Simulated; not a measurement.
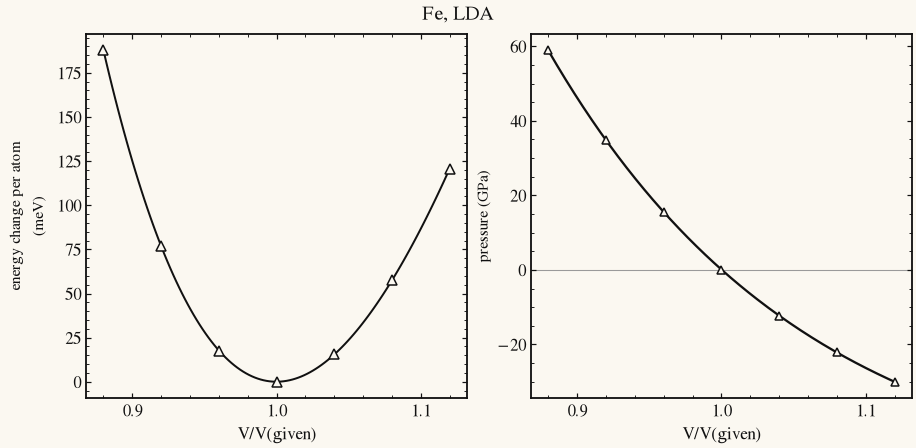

Plotted: energy change per atom and pressure against V/V(given) for Fe, space group Fm-3m (No. 225).

The given structure:
```cif
data_structure
_symmetry_space_group_name_H-M 'P 1'
_symmetry_Int_Tables_number 1
_cell_length_a 2.3854
_cell_length_b 2.3854
_cell_length_c 2.3854
_cell_angle_alpha 60.000
_cell_angle_beta 60.000
_cell_angle_gamma 60.000
_cell_volume 9.60
loop_
_atom_site_label
_atom_site_type_symbol
_atom_site_fract_x
_atom_site_fract_y
_atom_site_fract_z
_atom_site_occupancy
Fe1 Fe 0.00000 0.00000 0.00000 1
```

Method: plane-wave DFT, scalar-relativistic PAW made under PBE with cores redone for the functional, no dispersion; the given relaxed cell is scaled uniformly, energy at zero smearing counts from the unscaled cell, pressure at the given Fermi-Dirac smearing is positive in compression. Level: LDA, spin-polarised. The state reached is without moments.

```tsv
setting	value
wave cutoff	420 eV
smearing width	0.05 eV
k mesh	18×18×18
```

V(given) is 9.60 Å³/atom.

Q: Give the fitted equation-of-state parameters.

A: A third-order Birch–Murnaghan fit gives V0 = 9.60 Å³/atom, B0 = 344 GPa and B′ = 4.5.

Q: What does the pressure do across the range?

A: It falls from 58.88 GPa at V/V(given) 0.88 to −30.03 GPa at 1.12, and changes sign near 1.00.

Limits of the calculation: search for a lower magnetic state is off.

Cost: 7 timed runs behind this took 3.2 to 5.3 s of wall time each (median 4.4 s), on 2 threads (processor not recorded). The program was a development build.
